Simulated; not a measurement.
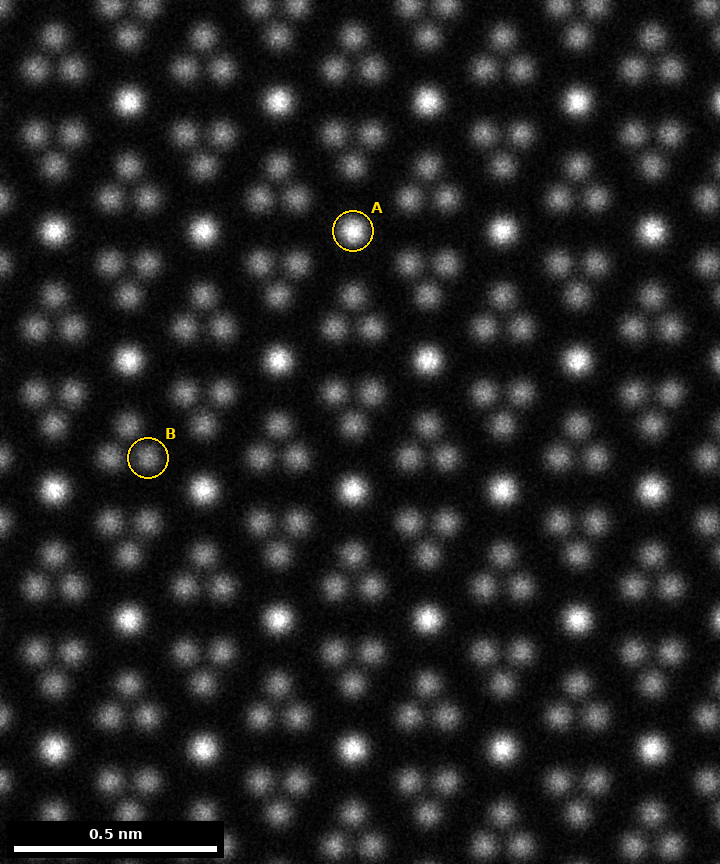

Z-contrast image of Co (Pm-3n, No. 223) along [111]. The image is simulated as a sum over atoms of Z^1.6, blurred by a 0.50 Å probe (no channelling). The probe carries 25 % of its weight in a tail 2.5 times as wide. Shot noise was added. Atomic positions: the input geometry of an electronic-structure calculation (not necessarily at equilibrium); the starting structure was generated, so it need not be a known form of this composition.

```cif
data_structure
_symmetry_space_group_name_H-M 'Pm-3n'
_symmetry_Int_Tables_number 223
_cell_length_a 4.5103
_cell_length_b 4.5103
_cell_length_c 4.5103
_cell_angle_alpha 90.000
_cell_angle_beta 90.000
_cell_angle_gamma 90.000
_cell_volume 91.75
loop_
_atom_site_label
_atom_site_type_symbol
_atom_site_symmetry_multiplicity
_atom_site_Wyckoff_symbol
_atom_site_fract_x
_atom_site_fract_y
_atom_site_fract_z
_atom_site_occupancy
Co1 Co 2 a 0.00000 0.00000 0.00000 1
Co2 Co 6 c 0.25000 0.00000 0.50000 1
```

**Assign the marked columns.**

A: Co (2 Co per 7.81 Å along the beam; the brightest kind). B: Co (1 Co per 7.81 Å along the beam; about 50 % of the brightest peak). Brightness is counted from the darkest point of the image.

Time and hardware: the run behind this (8 atoms in its input) took 15 s on 4 threads of Arm Neoverse V2, with a peak memory of 0.78 GiB. The command was `dft run input.yaml --threads 4 --pin off --max-ram 8192MiB --backend cpu --events-out ev --progress --plain --runs-dir out`. The host was shared, and the program was a development build.
